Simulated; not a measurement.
# Metal on semiconductor: Si/NiSi2, part 2 of 5

Wanted: barrier heights, local density of states and T(E) for Si/NiSi2. The semiconductor is Si diamond(111), undoped, with its far face capped by hydrogen, and the metal is NiSi2 fluorite(111) turned by 180 degrees (type B), in direct contact. After relaxation the nearest pair at the metal is Si–Si at 2.36 Å, along the normal. The common net has a side of 3.868 Å, which strains the semiconductor by +0.0 % and the metal by +0.7 %, against typed lattice constants near PBE's. The first steps treat the bulk crystals alone.

PBE DFT, plane waves, PAW files (the session's first sound run).

So far. Step 2 (The strained electrode, 6 atoms): Little changed from the start: no atom moved by 0.005 Å and no cell edge by 0.1 %.

## Step 4: Relaxation

System of this step: Si/NiSi2. The cell holds 18 atoms: 15 Si, 2 Ni and 1 H. Cell: a = 3.868 Å, b = 3.868 Å, c = 38.650 Å, α = 90.0°, β = 90.0°, γ = 120.0°. Vacuum lies along c.

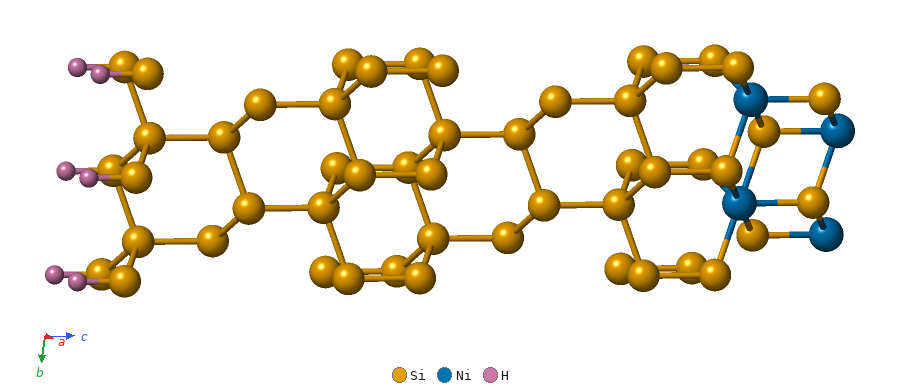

The cell of this step (silicon orange, nickel blue, hydrogen pink). 1×2×1 cells are drawn. Some periodic images of atoms are drawn too.

The bonds at the contact set its dipole, and with it the barrier heights, so the interface is relaxed first in a short slab. The dipole correction removes the field between the unlike outer faces.

input.yaml

```yaml
crystal:
  lattice:
    - [3.868, 0.0, 0.0]
    - [-1.934, 3.3497862618, 0.0]
    - [0.0, 0.0, 38.6496207885]
  atoms:
    - { symbol: Si, position: [0.0, 0.0, 0.2069878006] }
    - { symbol: Si, position: [0.33333333, 0.66666667, 0.2274151291] }
    - { symbol: Si, position: [0.33333333, 0.66666667, 0.2886971148] }
    - { symbol: Si, position: [0.66666667, 0.33333333, 0.3091244434] }
    - { symbol: Si, position: [0.66666667, 0.33333333, 0.3704064291] }
    - { symbol: Si, position: [0.0, 0.0, 0.3908337576] }
    - { symbol: Si, position: [0.0, 0.0, 0.449566546] }
    - { symbol: Si, position: [0.33333333, 0.66666667, 0.4699938746] }
    - { symbol: Si, position: [0.33333333, 0.66666667, 0.5312758603] }
    - { symbol: Si, position: [0.66666667, 0.33333333, 0.5517031889] }
    - { symbol: Si, position: [0.66666667, 0.33333333, 0.6129851746] }
    - { symbol: Si, position: [0.0, 0.0, 0.6334125031] }
    - { symbol: Si, position: [0.0, 0.0, 0.6921452915] }
    - { symbol: Ni, position: [0.66666667, 0.33333333, 0.7123186731] }
    - { symbol: Si, position: [0.33333333, 0.66666667, 0.7324920547] }
    - { symbol: Si, position: [0.66666667, 0.33333333, 0.7728388178] }
    - { symbol: Ni, position: [0.33333333, 0.66666667, 0.7930121994] }
    - { symbol: H, position: [0.0, 0.0, 0.168177588] }
kpoints:
  mp_grid: { grid: [8, 8, 1] }
scf:
  occupations: { method: fermi_dirac, width: 0.1 }
  max_iter: 150
hamiltonian:
  xc: pbe
efield:
  axis: 3
  dipole_correction: true
relax:
  f_tol: 0.04
  max_steps: 60
output:
  forces: true
```

Run with:

```bash
dft run input.yaml --threads 8 --pin off --max-ram 24576MiB --backend cpu --events-out ev --progress --plain --runs-dir out
```

Numbers of over 12 decimals in the logs are rounded to 6 here.

The log of the run:

```text
[...]
Crystal: 18 atoms, lattice volume = 500.782 Å³
Basis set: ecut = 420 eV, 9897 PW (Γ), exchange–correlation on 54×54×540 points (8 copies of the dense FFT grid, shifted against one another)
Bands: 67, of which v1, the nominal top of the filled ones, is band 49 counted from 1 (48 counted from 0)
Symmetry: 6 space group operations
[...]
k-points: 10 of 64 (time reversal used)
[...]
SCF iter   1: F=—  HF=-21232.309960 eV  |F-HF|=—  |Δ(HF+E_count)|=         —  Δρ=6.93e-3  dr2=5.64e-1  ethr=1.77e-3  p=-0.015 e·Å  D=-5.38e-3 V/Å  ΔV_dip=0.21 eV  dr2_dipole=1.60e-1  V_vac-E_F(+/−)=4.28/4.07 eV  ⟨swp⟩=10.5  Hψ=3864  notcnv=0  defer=5
efield: sawtooth ramp at fractional position 0.9306 (placed from the atoms, in the widest stretch of the axis that holds none; the zero of the levels goes with the place), width 0.1000; the density the first Hamiltonian is built on has a dipole p = -0.015 e·Å; the dipole correction subtracts the counter field D = -5.38e-3 V/Å, which shifts the + side's vacuum level by +0.21 eV against the − side's; the planar-averaged density in the ramp window peaks in size at 5.3e-5 e/Å³
[...]
SCF iter   2: F=—  HF=-21232.565904 eV  |F-HF|=—  |Δ(HF+E_count)|=   2.56e-1  Δρ=7.18e-3  dr2=3.86e0  ethr=5.81e-4  p=0.136 e·Å  D=4.92e-2 V/Å  ΔV_dip=-1.90 eV  dr2_dipole=3.84e0  V_vac-E_F(+/−)=4.47/6.37 eV  ⟨swp⟩=4.3  Hψ=1279  notcnv=0  defer=22  recentre
[...]
SCF iter   8: F=-21232.276294 eV  HF=-21232.276314 eV  |F-HF|=2.00e-5  |Δ(HF+E_count)|=   3.27e-5  Δρ=2.90e-5  dr2=1.91e-5  ethr=4.12e-8  p=0.004 e·Å  D=1.52e-3 V/Å  ΔV_dip=-0.06 eV  dr2_dipole=6.72e-6  V_vac-E_F(+/−)=4.50/4.56 eV  ⟨swp⟩=4.5  Hψ=2128  notcnv=0
WARN: efield: at this solve's end the planar-averaged density reaches 1.20e-5 e/Å³ inside the ramp window [0.9047, 0.0565] (bound 1e-5 e/Å³); the window's nearer edge stands 4.32 Å from this solve's nearest atom along the axis. Its work functions, free energy, forces, stress, dipole, levels and responses can be off, and this figure does not tell by how much. A short vacuum, a low `basis.ecutwfc` or `basis.ecutrho_ratio` and negative occupations (`scf.occupations.method`) can put density there. See the manual's quickstart, § The vacuum guard
SCF 1 converged in 8 iterations: F = -21232.276294 eV  dr2 = 1.91e-5
[...]
relax step   1: F+E_penalty+E_count = -21232.27629371 eV  Δ(F+E_penalty+E_count) = +0.000e0 eV  max|allowed force component| = 1.073e0 eV/Å  Δτ_max = 0.0000 Å  (8 SCF iters, dr2 threshold 4.00e-5 eV, accepted)
[...]
SCF iter   1: F=—  HF=-21232.505895 eV  |F-HF|=—  |Δ(HF+E_count)|=         —  Δρ=6.22e-3  dr2=3.93e-1  ethr=3.99e-4  p=0.004 e·Å  D=1.52e-3 V/Å  ΔV_dip=-0.06 eV  dr2_dipole=3.40e-2  V_vac-E_F(+/−)=4.51/4.57 eV  ⟨swp⟩=1.1  Hψ=2691  notcnv=0  defer=28
efield: sawtooth ramp at fractional position 0.9306 (handed on by an earlier solve), width 0.1000; the density the first Hamiltonian is built on has a dipole p = 0.004 e·Å; the dipole correction subtracts the counter field D = 1.52e-3 V/Å, which shifts the + side's vacuum level by -0.06 eV against the − side's; the planar-averaged density in the ramp window peaks in size at 1.9e-5 e/Å³
[...]
SCF iter   2: F=—  HF=-21232.515001 eV  |F-HF|=—  |Δ(HF+E_count)|=   9.11e-3  Δρ=6.20e-3  dr2=2.57e-1  ethr=3.99e-4  p=0.023 e·Å  D=8.22e-3 V/Å  ΔV_dip=-0.32 eV  dr2_dipole=2.24e-2  V_vac-E_F(+/−)=4.60/4.92 eV  ⟨swp⟩=3.0  Hψ=1365  notcnv=0  defer=29
[...]
SCF iter   7: F=-21232.474637 eV  HF=-21232.474643 eV  |F-HF|=6.51e-6  |Δ(HF+E_count)|=   3.52e-5  Δρ=8.27e-5  dr2=4.20e-5  ethr=7.42e-8  p=-0.004 e·Å  D=-1.42e-3 V/Å  ΔV_dip=0.05 eV  dr2_dipole=2.93e-6  V_vac-E_F(+/−)=4.61/4.55 eV  ⟨swp⟩=4.9  Hψ=2351  notcnv=0
[...]
SCF 2 converged in 7 iterations: F = -21232.474637 eV  dr2 = 4.20e-5
relax step   2: F+E_penalty+E_count = -21232.47463654 eV  Δ(F+E_penalty+E_count) = -1.983e-1 eV  max|allowed force component| = 5.516e-1 eV/Å  Δτ_max = 0.1235 Å  (7 SCF iters, dr2 threshold 7.20e-5 eV, accepted)
SCF iter   1: F=—  HF=-21232.529189 eV  |F-HF|=—  |Δ(HF+E_count)|=         —  Δρ=3.02e-3  dr2=3.84e-2  ethr=7.72e-4  p=-0.004 e·Å  D=-1.42e-3 V/Å  ΔV_dip=0.05 eV  dr2_dipole=6.45e-5  V_vac-E_F(+/−)=4.58/4.53 eV  ⟨swp⟩=4.0  Hψ=1768  notcnv=0  defer=37
[...]
SCF iter   7: F=-21232.524484 eV  HF=-21232.524482 eV  |F-HF|=1.77e-6  |Δ(HF+E_count)|=   1.12e-5  Δρ=3.10e-5  dr2=6.96e-6  ethr=1.96e-8  p=-0.011 e·Å  D=-3.90e-3 V/Å  ΔV_dip=0.15 eV  dr2_dipole=2.52e-6  V_vac-E_F(+/−)=4.71/4.56 eV  ⟨swp⟩=4.9  Hψ=2342  notcnv=0
[...]
SCF 3 converged in 7 iterations: F = -21232.524484 eV  dr2 = 6.96e-6
relax step   3: F+E_penalty+E_count = -21232.52448353 eV  Δ(F+E_penalty+E_count) = -4.985e-2 eV  max|allowed force component| = 3.433e-1 eV/Å  Δτ_max = 0.0562 Å  (7 SCF iters, dr2 threshold 1.90e-5 eV, accepted)
[...]
relax step   4: F+E_penalty+E_count = -21232.53637754 eV  Δ(F+E_penalty+E_count) = -1.189e-2 eV  max|allowed force component| = 3.552e-2 eV/Å  Δτ_max = 0.0378 Å  (6 SCF iters, dr2 threshold 3.11e-5 eV, accepted)
[...]
SCF iter   7: F=-21232.536408 eV  HF=-21232.536407 eV  |F-HF|=1.34e-7  |Δ(HF+E_count)|=   3.24e-7  Δρ=7.89e-7  dr2=2.85e-9  ethr=1.03e-10  p=-0.015 e·Å  D=-5.44e-3 V/Å  ΔV_dip=0.21 eV  dr2_dipole=3.65e-10  V_vac-E_F(+/−)=4.76/4.55 eV  ⟨swp⟩=4.8  Hψ=2233  notcnv=0
SCF 5 converged in 7 iterations: F = -21232.536408 eV  dr2 = 2.85e-9
relax step   5: F+E_penalty+E_count = -21232.53640757 eV  Δ(F+E_penalty+E_count) = -3.004e-5 eV  max|allowed force component| = 3.541e-2 eV/Å  Δτ_max = 0.0000 Å  (7 SCF iters, accepted)
SCF converged after 7 iterations
Free energy (F): -21232.536408 eV
[...]
Internal energy: -21232.442205 eV  (E = F + TS)
E sigma→0 (E₀):  -21232.489306 eV
Entropy (-TS):   -0.094202 eV (-5.233 meV/atom)
Fermi energy:    2.918249 eV
Dipole field:    D = -0.005460 V/Å  (p = -0.015111 e·Å, saw-weighted, corrected)
Work function:   Φ+ = 4.7613 eV   Φ− = 4.5504 eV
Levels:          The Fermi level and band energies are counted from a zero that moves with the ramp; work functions are not
[...]
--- Forces (eV/Å), atoms counted from 1 ---
  atom   1  Si     0.00000000    -0.00000000     0.02893288
  atom   2  Si     0.00000000     0.00000000    -0.01955891
  atom   3  Si     0.00000000    -0.00000000    -0.00448256
  atom   4  Si     0.00000000     0.00000000    -0.00155974
  atom   5  Si     0.00000000    -0.00000000    -0.00744945
  atom   6  Si     0.00000000     0.00000000    -0.03541108
  atom   7  Si     0.00000000    -0.00000000     0.03459749
  atom   8  Si    -0.00000000     0.00000000     0.00935520
  atom   9  Si     0.00000000    -0.00000000    -0.00239181
  atom  10  Si     0.00000000     0.00000000     0.00085840
  atom  11  Si     0.00000000    -0.00000000    -0.00380046
  atom  12  Si    -0.00000000     0.00000000    -0.01787580
  atom  13  Si     0.00000000    -0.00000000     0.01601008
  atom  14  Ni     0.00000000     0.00000000    -0.02342604
  atom  15  Si     0.00000000    -0.00000000     0.00796896
  atom  16  Si     0.00000000     0.00000000     0.03449306
  atom  17  Ni     0.00000000     0.00000000    -0.01851590
  atom  18  H      0.00000000     0.00000000     0.00225188
  max |Σ_I F_I| component: 3.80e-6 eV/Å
--- Relaxed structure (5 steps of the walk, 5 accepted, 0 SCFs on fresh bases) ---
  F+E_penalty+E_count = -21232.53640757 eV   max|allowed force component| = 3.541e-2 eV/Å
  atoms:
    - { symbol: Si, position: [0, 0, 0.205640] }
    - { symbol: Si, position: [0.333333, 0.666667, 0.225453] }
    - { symbol: Si, position: [0.333333, 0.666667, 0.286669] }
    - { symbol: Si, position: [0.666667, 0.333333, 0.307158] }
    - { symbol: Si, position: [0.666667, 0.333333, 0.368423] }
    - { symbol: Si, position: [0, 0, 0.388887] }
    - { symbol: Si, position: [0, 0, 0.450036] }
    - { symbol: Si, position: [0.333333, 0.666667, 0.470498] }
    - { symbol: Si, position: [0.333333, 0.666667, 0.531784] }
    - { symbol: Si, position: [0.666667, 0.333333, 0.552253] }
    - { symbol: Si, position: [0.666667, 0.333333, 0.613586] }
    - { symbol: Si, position: [0, 0, 0.633946] }
    - { symbol: Si, position: [0, 0, 0.695084] }
    - { symbol: Ni, position: [0.666667, 0.333333, 0.717052] }
    - { symbol: Si, position: [0.333333, 0.666667, 0.732150] }
    - { symbol: Si, position: [0.666667, 0.333333, 0.777214] }
    - { symbol: Ni, position: [0.333333, 0.666667, 0.790851] }
    - { symbol: H, position: [0, 0, 0.166701] }
```

Wall time 16 s (8 threads of Intel Xeon 6975P-C (Granite Rapids), shared host); peak memory 1.6 GiB; 1.8 min of CPU time.

Relaxation path:

| step | energy less that of the first step (eV) | largest force component (eV/Å) |
| --- | --- | --- |
| 1 | 0.0000 | 1.0731 |
| 2 | -0.1983 | 0.5516 |
| 3 | -0.2482 | 0.3433 |
| 4 | -0.2601 | 0.0355 |
| 5 | -0.2601 | 0.0354 |

Forces are held to the 6 operations that the run works with; a distortion that breaks them can't arise in this run.

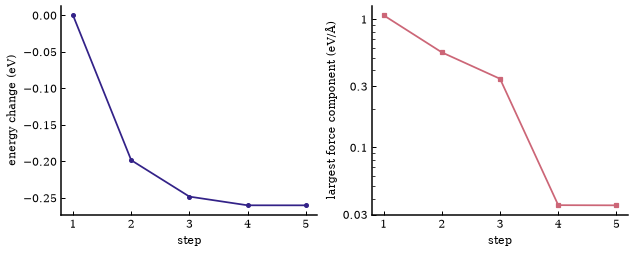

Energy and largest force along the relaxation.

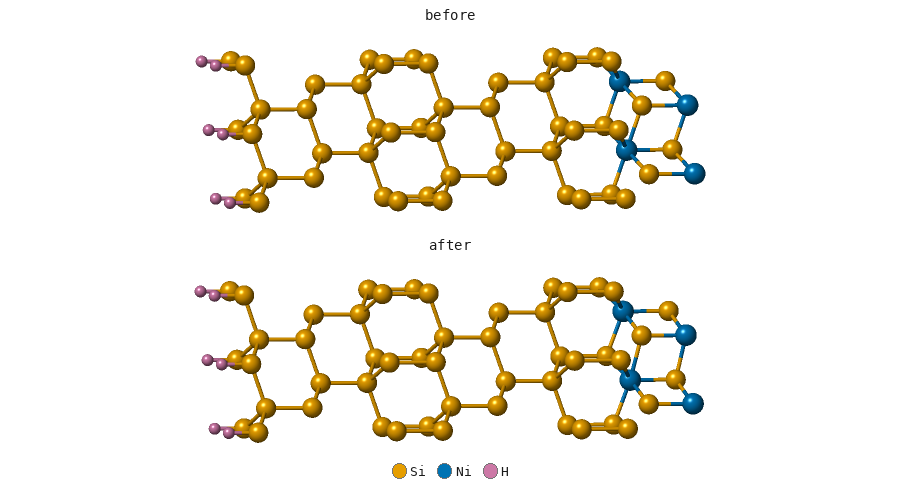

The structure before and after the relaxation, drawn at the same scale.

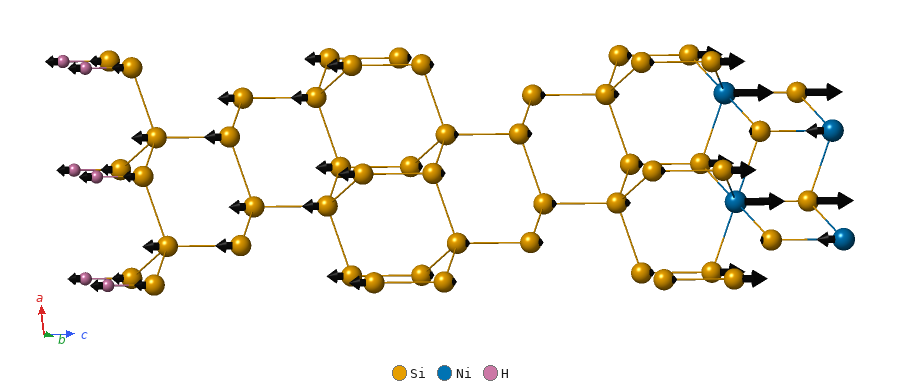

Displacements in the relaxation, exaggerated; the longest in the cell stands for 0.18 Å. 2×1×1 cells are drawn. Some periodic images of atoms are drawn too.

The atoms that moved most (Å):

| atom | dx | dy | dz | length |
| --- | --- | --- | --- | --- |
| Ni14 | 0.000 | 0.000 | 0.183 | 0.183 |
| Si16 | 0.000 | 0.000 | 0.169 | 0.169 |
| Si13 | 0.000 | 0.000 | 0.114 | 0.114 |
| Ni17 | 0.000 | 0.000 | -0.084 | 0.084 |
| Si3 | 0.000 | 0.000 | -0.078 | 0.078 |
| Si5 | 0.000 | 0.000 | -0.077 | 0.077 |
| Si4 | 0.000 | 0.000 | -0.076 | 0.076 |
| Si2 | 0.000 | 0.000 | -0.076 | 0.076 |

Final coordinates:

```cif
data_structure
_symmetry_space_group_name_H-M 'P 1'
_symmetry_Int_Tables_number 1
_cell_length_a 3.8680
_cell_length_b 3.8680
_cell_length_c 38.6496
_cell_angle_alpha 90.000
_cell_angle_beta 90.000
_cell_angle_gamma 120.000
_cell_volume 500.78
loop_
_atom_site_label
_atom_site_type_symbol
_atom_site_fract_x
_atom_site_fract_y
_atom_site_fract_z
_atom_site_occupancy
Si1 Si 0.00000 0.00000 0.20564 1
Si2 Si 0.33333 0.66667 0.22545 1
Si3 Si 0.33333 0.66667 0.28667 1
Si4 Si 0.66667 0.33333 0.30716 1
Si5 Si 0.66667 0.33333 0.36842 1
Si6 Si 0.00000 0.00000 0.38889 1
Si7 Si 0.00000 0.00000 0.45004 1
Si8 Si 0.33333 0.66667 0.47050 1
Si9 Si 0.33333 0.66667 0.53178 1
Si10 Si 0.66667 0.33333 0.55225 1
Si11 Si 0.66667 0.33333 0.61359 1
Si12 Si 0.00000 0.00000 0.63395 1
Si13 Si 0.00000 0.00000 0.69508 1
Ni14 Ni 0.66667 0.33333 0.71705 1
Si15 Si 0.33333 0.66667 0.73215 1
Si16 Si 0.66667 0.33333 0.77721 1
Ni17 Ni 0.33333 0.66667 0.79085 1
H18 H 0.00000 0.00000 0.16670 1
```

This step gave:

| Quantity | Value |
| --- | --- |
| free energy | -21232.5364 eV |
| Fermi energy | 2.918 eV |

The largest force component on a free atom ends at 0.035 eV/Å. At one or more of this run's solves the program warned of density in the dipole ramp over its bound, where dipole, forces and levels can be off.

(Continued in part 3 of 5.)

[Logs are printed without paths, hosts, clocks, repeated set-up lines and the standing remarks that a program may print on its own settings, such as how far it seeks lower states.]

[Hosts, paths, dates, database ids (printed as entryN), source tags and the programs' standing remarks are cut or masked in the printed files.]
